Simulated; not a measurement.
# How much does Li in Ni(111), 2x2 scatter?, part 2 of 3

How strong a scatterer is Li in Ni(111), 2x2, and does relaxation matter?

unnamed code; plane-wave DFT, PBE, PAW files, collinear spin; ballistic transport by layer matching (Landauer), zero bias; PAW set soft_1 (the session's first sound run).

So far: Starting point; Transmission at ideal sites.

**2. Transmission at ideal sites (continued)**

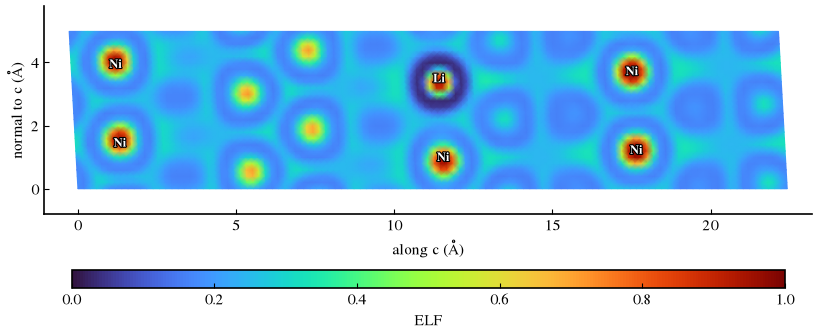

ELF in the ca plane at fractional y = 0.038, with atoms of Ni and Li within 0.2 Å of it. It is the smooth field of the valence electrons, not physical close to the nuclei. The map starts off the cell's origin, so that atoms lie inside it.

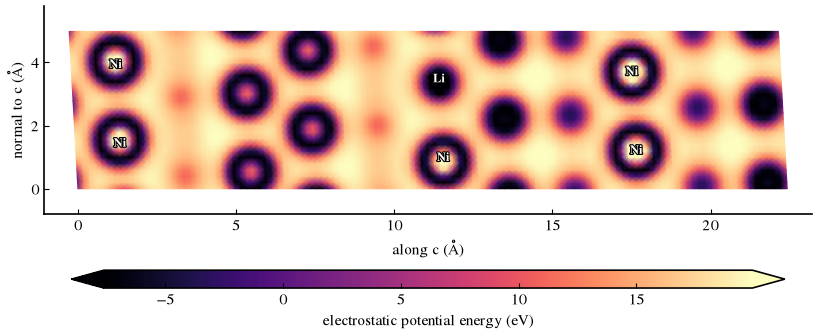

Electrostatic potential energy in the ca plane at fractional y = 0.038, with atoms of Ni and Li within 0.2 Å of it. With pseudopotentials it is smooth inside the atoms' cores, unlike the true potential. The map starts off the cell's origin, so that atoms lie inside it.

Nearest the Fermi level spin up passes 2.39 of 2.60 channels of the lower lead and spin down 4.50 of 6.93.

**3. Resistance at ideal sites**

This step: plane-wave DFT, PBE, PAW files, collinear spin; ballistic transport by layer matching (Landauer), zero bias; area resistance of the defect plane and resistivity an atomic per cent; PAW set soft_1.

Numbers from this step:

| Property | Result |
| --- | --- |
| area resistance | 0.1322 fΩ m² |
| T over the leads' mean channel count | 0.7248 |
| spin asymmetry γ | 0.4002 (R down - R up) / (R down + R up) |
| resistivity per at.% scaled from this dense plane, with the factor 3/4 for isotropic scattering | 1.950 µΩ cm |

Averaged over the energies near the Fermi level, 72.5 % of the channels pass, which makes 0.132 fΩ m².

By hand, with means over the energies near the Fermi level: RA per spin = A (h/e²)(1/T − ½[1/N₁ + 1/N₂]); spin up: 21.51×10⁻²⁰ m² × 25 813 Ω × (1/2.369 − ½[1/2.576 + 1/2.576]) = 0.189 fΩ m²; spin down: 21.51×10⁻²⁰ m² × 25 813 Ω × (1/4.398 − ½[1/6.759 + 1/6.759]) = 0.441 fΩ m². The spins conduct in parallel, so 1/RA = 1/0.189 + 1/0.441 and RA = 0.132 fΩ m²; γ = (0.441 − 0.189)/(0.441 + 0.189) = 0.4.

**4. Relaxing the neighbours**

The neighbours of the defect are let go while the lead's layers stay on their sites, since a lead must repeat to 0.01 Å.

This step: plane-wave DFT, PBE, PAW files, collinear spin; relaxation with the lead's layers held; PAW set soft_1.

Input file input.yaml:

```yaml
crystal:
  lattice:
    - [4.9836885938, 0.0, 0.0]
    - [-2.4918442969, 4.3160009268, 0.0]
    - [-1.2459221485, 0.7193334878, 22.3804058349]
  atoms:
    - { symbol: Ni, position: [0.0075757576, 0.9924242424, 0.0454545455], spin: 1.0 }
    - { symbol: Ni, position: [0.0075757576, 0.4924242424, 0.0454545455], spin: 1.0 }
    - { symbol: Ni, position: [0.5075757576, 0.9924242424, 0.0454545455], spin: 1.0 }
    - { symbol: Ni, position: [0.5075757576, 0.4924242424, 0.0454545455], spin: 1.0 }
    - { symbol: Ni, position: [0.1893939394, 0.3106060606, 0.1363636364], spin: 1.0 }
    - { symbol: Ni, position: [0.1893939394, 0.8106060606, 0.1363636364], spin: 1.0 }
    - { symbol: Ni, position: [0.6893939394, 0.3106060606, 0.1363636364], spin: 1.0 }
    - { symbol: Ni, position: [0.6893939394, 0.8106060606, 0.1363636364], spin: 1.0 }
    - { symbol: Ni, position: [0.3712121212, 0.1287878788, 0.2272727273], spin: 1.0 }
    - { symbol: Ni, position: [0.3712121212, 0.6287878788, 0.2272727273], spin: 1.0 }
    - { symbol: Ni, position: [0.8712121212, 0.1287878788, 0.2272727273], spin: 1.0 }
    - { symbol: Ni, position: [0.8712121212, 0.6287878788, 0.2272727273], spin: 1.0 }
    - { symbol: Ni, position: [0.053030303, 0.946969697, 0.3181818182], spin: 1.0 }
    - { symbol: Ni, position: [0.053030303, 0.446969697, 0.3181818182], spin: 1.0 }
    - { symbol: Ni, position: [0.553030303, 0.946969697, 0.3181818182], spin: 1.0 }
    - { symbol: Ni, position: [0.553030303, 0.446969697, 0.3181818182], spin: 1.0 }
    - { symbol: Ni, position: [0.2348484848, 0.2651515152, 0.4090909091], spin: 1.0 }
    - { symbol: Ni, position: [0.2348484848, 0.7651515152, 0.4090909091], spin: 1.0 }
    - { symbol: Ni, position: [0.7348484848, 0.2651515152, 0.4090909091], spin: 1.0 }
    - { symbol: Ni, position: [0.7348484848, 0.7651515152, 0.4090909091], spin: 1.0 }
    - { symbol: Li, position: [0.4166666667, 0.0833333333, 0.5] }
    - { symbol: Ni, position: [0.4166666667, 0.5833333333, 0.5], spin: 1.0 }
    - { symbol: Ni, position: [0.9166666667, 0.0833333333, 0.5], spin: 1.0 }
    - { symbol: Ni, position: [0.9166666667, 0.5833333333, 0.5], spin: 1.0 }
    - { symbol: Ni, position: [0.0984848485, 0.9015151515, 0.5909090909], spin: 1.0 }
    - { symbol: Ni, position: [0.0984848485, 0.4015151515, 0.5909090909], spin: 1.0 }
    - { symbol: Ni, position: [0.5984848485, 0.9015151515, 0.5909090909], spin: 1.0 }
    - { symbol: Ni, position: [0.5984848485, 0.4015151515, 0.5909090909], spin: 1.0 }
    - { symbol: Ni, position: [0.2803030303, 0.2196969697, 0.6818181818], spin: 1.0 }
    - { symbol: Ni, position: [0.2803030303, 0.7196969697, 0.6818181818], spin: 1.0 }
    - { symbol: Ni, position: [0.7803030303, 0.2196969697, 0.6818181818], spin: 1.0 }
    - { symbol: Ni, position: [0.7803030303, 0.7196969697, 0.6818181818], spin: 1.0 }
    - { symbol: Ni, position: [0.4621212121, 0.0378787879, 0.7727272727], spin: 1.0 }
    - { symbol: Ni, position: [0.4621212121, 0.5378787879, 0.7727272727], spin: 1.0 }
    - { symbol: Ni, position: [0.9621212121, 0.0378787879, 0.7727272727], spin: 1.0 }
    - { symbol: Ni, position: [0.9621212121, 0.5378787879, 0.7727272727], spin: 1.0 }
    - { symbol: Ni, position: [0.1439393939, 0.8560606061, 0.8636363636], spin: 1.0 }
    - { symbol: Ni, position: [0.1439393939, 0.3560606061, 0.8636363636], spin: 1.0 }
    - { symbol: Ni, position: [0.6439393939, 0.8560606061, 0.8636363636], spin: 1.0 }
    - { symbol: Ni, position: [0.6439393939, 0.3560606061, 0.8636363636], spin: 1.0 }
    - { symbol: Ni, position: [0.3257575758, 0.1742424242, 0.9545454545], spin: 1.0 }
    - { symbol: Ni, position: [0.3257575758, 0.6742424242, 0.9545454545], spin: 1.0 }
    - { symbol: Ni, position: [0.8257575758, 0.1742424242, 0.9545454545], spin: 1.0 }
    - { symbol: Ni, position: [0.8257575758, 0.6742424242, 0.9545454545], spin: 1.0 }
magnetization:
  spin_polarized: true
kpoints:
  mp_grid: { grid: [5, 5, 1] }
hamiltonian:
  xc: pbe
  pseudopotentials: { kind: paw, paw: { folder: soft_1 } }
scf:
  occupations: { method: fermi_dirac, width: 0.1 }
relax:
  f_tol: 0.03
  max_steps: 40
  constraints:
    - { sites: [0, 1, 2, 3, 4, 5, 6, 7, 8, 9, 10, 11, 32, 33, 34, 35, 36, 37, 38, 39, 40, 41, 42, 43] }
```

On the command line:

```sh
$ dft run input.yaml --threads 4 --pin off --max-ram 15360MiB --backend cpu --events-out ev --progress --plain --runs-dir out
```

Numbers of over 12 decimals in the logs are rounded to 6 here.

What it wrote:

```text
[...]
Crystal: 44 atoms, lattice volume = 481.394 Å³
Basis set: ecut = 420 eV, 9399 PW (Γ), exchange–correlation on 72×72×300 points (8 copies of the dense FFT grid, shifted against one another)
Bands: 492, of which v1, the nominal top of the filled ones, is band 389 counted from 1 (388 counted from 0)
Symmetry: 4 space group operations
[...]
k-points: 9 of 25
[...]
Starting moments: Σ|m| = 43 μB on 43 of 44 sites
[...]
SCF iter   1: F=—  HF=-251291.971860 eV  |F-HF|=—  |Δ(HF+E_count)|=         —  Δρ=8.03e-2 (↑3.97e-2 ↓8.03e-2)  dr2=5.87e2  dr2_m=2.64e0  M=38.257 μB ∫|m|=40.827 μB  β_m=0.30  ethr=3.10e-3  ⟨swp⟩=4.7  Hψ=27116  notcnv=0  defer=436
[...]
SCF iter  21: F=-251314.146279 eV  HF=-251314.146299 eV  |F-HF|=2.06e-5  |Δ(HF+E_count)|=   2.11e-7  Δρ=2.27e-5 (↑2.47e-6 ↓2.27e-5)  dr2=2.08e-5  dr2_m=4.81e-7  M=28.179 μB ∫|m|=31.973 μB  ethr=2.55e-9  ⟨swp⟩=2.1  Hψ=15939  notcnv=0
SCF 1 converged in 21 iterations: F = -251314.146279 eV  dr2 = 2.08e-5
[...]
relax step   1: F+E_penalty+E_count = -251314.14627868 eV  Δ(F+E_penalty+E_count) = +0.000e0 eV  max|allowed force component| = 2.602e-1 eV/Å  Δτ_max = 0.0000 Å  (21 SCF iters, dr2 threshold 2.25e-5 eV, accepted)
[...]
Starting moments: Σ|m| = 43 μB on 43 of 44 sites; this step starts from the density that it was given
[...]
iter 1 solved again at ethr=9.53e-8 eV; its pass at ethr=3.10e-3 eV (dr2=7.40e-4 eV) is discarded
[...]
SCF iter   9: F=-251314.153057 eV  HF=-251314.153061 eV  |F-HF|=3.38e-6  |Δ(HF+E_count)|=   3.16e-8  Δρ=1.15e-5 (↑2.91e-6 ↓1.15e-5)  dr2=3.42e-6  dr2_m=8.49e-8  M=28.179 μB ∫|m|=31.973 μB  ethr=4.79e-11  ⟨swp⟩=2.1  Hψ=15934  notcnv=0
SCF 2 converged in 9 iterations: F = -251314.153057 eV  dr2 = 3.42e-6
relax step   2: F+E_penalty+E_count = -251314.15305724 eV  Δ(F+E_penalty+E_count) = -6.779e-3 eV  max|allowed force component| = 1.826e-1 eV/Å  Δτ_max = 0.0092 Å  (9 SCF iters, dr2 threshold 4.23e-6 eV, accepted)
SCF iter   1: F=—  HF=-251314.160195 eV  |F-HF|=—  |Δ(HF+E_count)|=         —  Δρ=7.15e-4 (↑4.89e-4 ↓7.15e-4)  dr2=5.10e-3  dr2_m=8.44e-4  M=28.181 μB ∫|m|=31.975 μB  β_m=0.65  ethr=4.82e-6  ⟨swp⟩=4.9  Hψ=19252  notcnv=0  defer=1175
[...]
SCF iter  11: F=-251314.159829 eV  HF=-251314.159829 eV  |F-HF|=2.87e-7  |Δ(HF+E_count)|=   2.52e-8  Δρ=3.91e-6 (↑7.39e-7 ↓3.91e-6)  dr2=2.97e-7  dr2_m=1.19e-8  M=28.177 μB ∫|m|=31.972 μB  ethr=3.58e-11  ⟨swp⟩=1.1  Hψ=17812  notcnv=0
SCF 3 converged in 11 iterations: F = -251314.159829 eV  dr2 = 2.97e-7
[...]
relax step   3: F+E_penalty+E_count = -251314.15982920 eV  Δ(F+E_penalty+E_count) = -6.772e-3 eV  max|allowed force component| = 2.795e-2 eV/Å  Δτ_max = 0.0182 Å  (11 SCF iters, dr2 threshold 2.09e-6 eV, accepted)
[...]
SCF iter   6: F=-251314.159829 eV  HF=-251314.159829 eV  |F-HF|=1.27e-8  |Δ(HF+E_count)|=   1.11e-9  Δρ=4.94e-7 (↑1.09e-7 ↓4.94e-7)  dr2=1.26e-8  dr2_m=1.67e-10  M=28.177 μB ∫|m|=31.972 μB  ethr=1.00e-12  ⟨swp⟩=1.0  Hψ=17784  notcnv=0
SCF 4 converged in 6 iterations: F = -251314.159829 eV  dr2 = 1.26e-8
relax step   4: F+E_penalty+E_count = -251314.15982947 eV  Δ(F+E_penalty+E_count) = -2.716e-7 eV  max|allowed force component| = 2.796e-2 eV/Å  Δτ_max = 0.0000 Å  (6 SCF iters, accepted)
SCF converged after 6 iterations
Magnetization: 28.1772 μB (402.5886 up, 374.4114 down)
Absolute magnetization: 32.0130 μB (∫|ρ↑−ρ↓|, with the PAW one-centre terms)
[...]
Per-site moments (μB) at R_I (Å): [(0.706114, 1.027886), (0.704588, 1.027886), (0.707586, 1.027886), (0.706114, 1.027886), (0.708534, 1.027886), (0.707748, 1.027886), (0.707748, 1.027886), (0.698436, 1.027886), (0.702235, 1.027886), (0.709483, 1.021826), (0.709483, 1.021826), (0.709524, 1.021532), (0.697005, 1.024357), (0.722694, 1.021532), (0.696480, 1.024325), (0.697005, 1.024357), (0.670486, 1.021781), (0.669393,  [...]
Free energy (F): -251314.159829 eV
[...]
Internal energy: -251311.992357 eV  (E = F + TS)
E sigma→0 (E₀):  -251313.076093 eV
Entropy (-TS):   -2.167472 eV (-49.261 meV/atom)
Fermi energy:    17.461725 eV
[...]
--- Forces (eV/Å), atoms counted from 1 ---
  atom   1  Ni     0.00093643     0.00166989    -0.00023703
  atom   2  Ni     0.00130711    -0.00075466     0.00049564
  atom   3  Ni     0.00020530    -0.00011853     0.00130386
  atom   4  Ni    -0.00097795    -0.00164591    -0.00023703
  atom   5  Ni     0.00238368    -0.00137622    -0.00291571
  atom   6  Ni    -0.00142861     0.00293793    -0.00464760
  atom   7  Ni    -0.00325863    -0.00023175    -0.00464760
  atom   8  Ni     0.00090788    -0.00052417     0.01243942
  atom   9  Ni    -0.00202696     0.00117027     0.02290838
  atom  10  Ni     0.01166741     0.00625213    -0.02188973
  atom  11  Ni     0.00041921    -0.01323034    -0.02188973
  atom  12  Ni    -0.01153668     0.00666070    -0.02088573
  atom  13  Ni    -0.00436171    -0.00202036     0.00492334
  atom  14  Ni     0.00171348    -0.00098928    -0.00433634
  atom  15  Ni     0.00513646    -0.00296553     0.00568213
  atom  16  Ni    -0.00043117     0.00478754     0.00492334
  atom  17  Ni     0.00574409    -0.00331635     0.00801520
  atom  18  Ni    -0.00126881     0.00651007     0.01052466
  atom  19  Ni    -0.00627229    -0.00215621     0.01052466
  atom  20  Ni     0.00240346    -0.00138764     0.02796161
  atom  21  Li     0.00000000     0.00000000     0.00000000
  atom  22  Ni     0.00000000     0.00000000     0.00000000
  atom  23  Ni     0.00000000    -0.00000000     0.00000000
  atom  24  Ni     0.00000000     0.00000000     0.00000000
  atom  25  Ni     0.00627229     0.00215621    -0.01052466
  atom  26  Ni    -0.00240346     0.00138764    -0.02796161
  atom  27  Ni    -0.00574409     0.00331635    -0.00801520
  atom  28  Ni     0.00126881    -0.00651007    -0.01052466
  atom  29  Ni    -0.00513646     0.00296553    -0.00568213
  atom  30  Ni     0.00043117    -0.00478754    -0.00492334
  atom  31  Ni     0.00436171     0.00202036    -0.00492334
  atom  32  Ni    -0.00171348     0.00098928     0.00433634
  atom  33  Ni     0.00202696    -0.00117027    -0.02290838
  atom  34  Ni    -0.01166741    -0.00625213     0.02188973
  atom  35  Ni    -0.00041921     0.01323034     0.02188973
  atom  36  Ni     0.01153668    -0.00666070     0.02088573
  atom  37  Ni     0.00325863     0.00023175     0.00464760
  atom  38  Ni    -0.00090788     0.00052417    -0.01243942
  atom  39  Ni    -0.00238368     0.00137622     0.00291571
  atom  40  Ni     0.00142861    -0.00293793     0.00464760
  atom  41  Ni    -0.00020530     0.00011853    -0.00130386
  atom  42  Ni     0.00097795     0.00164591     0.00023703
  atom  43  Ni    -0.00093643    -0.00166989     0.00023703
  atom  44  Ni    -0.00130711     0.00075466    -0.00049564
  max |Σ_I F_I| component: 8.35e-18 eV/Å
--- Relaxed structure (4 steps of the walk, 4 accepted, 0 SCFs on fresh bases) ---
  F+E_penalty+E_count = -251314.15982947 eV   max|allowed force component| = 2.796e-2 eV/Å
  atoms:
    - { symbol: Ni, position: [0.00757576, 0.992424, 0.0454545455] }
    - { symbol: Ni, position: [0.00757576, 0.492424, 0.0454545455] }
    - { symbol: Ni, position: [0.507576, 0.992424, 0.0454545455] }
    - { symbol: Ni, position: [0.507576, 0.492424, 0.0454545455] }
    - { symbol: Ni, position: [0.189394, 0.310606, 0.1363636364] }
    - { symbol: Ni, position: [0.189394, 0.810606, 0.136364] }
    - { symbol: Ni, position: [0.689394, 0.310606, 0.136364] }
    - { symbol: Ni, position: [0.689394, 0.810606, 0.1363636364] }
    - { symbol: Ni, position: [0.371212, 0.128788, 0.2272727273] }
    - { symbol: Ni, position: [0.371212, 0.628788, 0.227273] }
    - { symbol: Ni, position: [0.871212, 0.128788, 0.227273] }
    - { symbol: Ni, position: [0.871212, 0.628788, 0.227273] }
    - { symbol: Ni, position: [0.052760, 0.946908, 0.318326] }
    - { symbol: Ni, position: [0.052799, 0.447201, 0.317364] }
    - { symbol: Ni, position: [0.553074, 0.946926, 0.318312] }
    - { symbol: Ni, position: [0.553092, 0.447240, 0.318326] }
    - { symbol: Ni, position: [0.233740, 0.266260, 0.408624] }
    - { symbol: Ni, position: [0.233754, 0.763303, 0.408605] }
    - { symbol: Ni, position: [0.736697, 0.266246, 0.408605] }
    - { symbol: Ni, position: [0.734956, 0.765044, 0.410313] }
    - { symbol: Li, position: [0.416667, 0.083333, 0.5] }
    - { symbol: Ni, position: [0.416667, 0.583333, 0.5] }
    - { symbol: Ni, position: [0.916667, 0.083333, 0.5] }
    - { symbol: Ni, position: [0.916667, 0.583333, 0.5] }
    - { symbol: Ni, position: [0.096636, 0.900421, 0.591395] }
    - { symbol: Ni, position: [0.098377, 0.401623, 0.589687] }
    - { symbol: Ni, position: [0.599594, 0.900406, 0.591376] }
    - { symbol: Ni, position: [0.599579, 0.403364, 0.591395] }
    - { symbol: Ni, position: [0.280259, 0.219741, 0.681688] }
    - { symbol: Ni, position: [0.280241, 0.719427, 0.681674] }
    - { symbol: Ni, position: [0.780573, 0.219759, 0.681674] }
    - { symbol: Ni, position: [0.780534, 0.719466, 0.682636] }
    - { symbol: Ni, position: [0.462121, 0.037879, 0.7727272727] }
    - { symbol: Ni, position: [0.462121, 0.537879, 0.7727272727] }
    - { symbol: Ni, position: [0.962121, 0.037879, 0.7727272727] }
    - { symbol: Ni, position: [0.962121, 0.537879, 0.7727272727] }
    - { symbol: Ni, position: [0.143939, 0.856061, 0.8636363636] }
    - { symbol: Ni, position: [0.143939, 0.356061, 0.8636363636] }
    - { symbol: Ni, position: [0.643939, 0.856061, 0.8636363636] }
    - { symbol: Ni, position: [0.643939, 0.356061, 0.8636363636] }
    - { symbol: Ni, position: [0.325758, 0.174242, 0.9545454545] }
    - { symbol: Ni, position: [0.325758, 0.674242, 0.9545454545] }
    - { symbol: Ni, position: [0.825758, 0.174242, 0.9545454545] }
    - { symbol: Ni, position: [0.825758, 0.674242, 0.9545454545] }
```

Wall time 16 min (4 threads of Arm Neoverse V1, shared host); peak memory 6.2 GiB; 63 min of CPU time.

The steps of the relaxation:

| step | energy less that of the first step (eV) | largest force component (eV/Å) |
| --- | --- | --- |
| 1 | 0.0000 | 0.2602 |
| 2 | -0.0068 | 0.1827 |
| 3 | -0.0136 | 0.0279 |
| 4 | -0.0136 | 0.0280 |

Forces are held to the 4 operations that the run works with; a distortion that breaks them can't arise in this run.

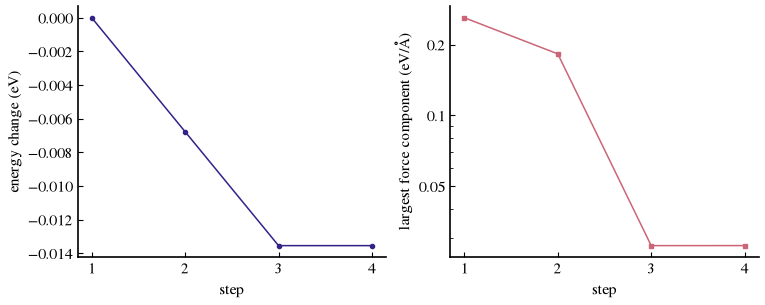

Energy and largest force along the relaxation.

The atoms that moved most (Å):

| atom | dx | dy | dz | length |
| --- | --- | --- | --- | --- |
| Ni26 | 0.001 | 0.000 | -0.027 | 0.027 |
| Ni20 | -0.001 | 0.000 | 0.027 | 0.027 |
| Ni14 | -0.001 | 0.000 | -0.018 | 0.018 |
| Ni32 | 0.001 | 0.000 | 0.018 | 0.018 |
| Ni17 | -0.008 | 0.004 | -0.010 | 0.014 |
| Ni27 | 0.008 | -0.004 | 0.010 | 0.014 |
| Ni19 | 0.007 | 0.004 | -0.011 | 0.014 |
| Ni18 | 0.000 | -0.008 | -0.011 | 0.014 |

This step gave:

```yaml
free_energy: -251314.1598 eV
energy_at_zero_smearing: -251313.0761 eV
```

The largest force component on a free atom ends at 0.028 eV/Å, under the tolerance of 0.03, after 4 steps.

(Continued in part 3 of 3.)

[Logs are printed without paths, hosts, clocks, repeated set-up lines and the standing remarks that a program may print on its own settings, such as how far it seeks lower states.]

[Hosts, paths, dates, database ids (printed as entryN), source tags and the programs' standing remarks are cut or masked in the printed files.]
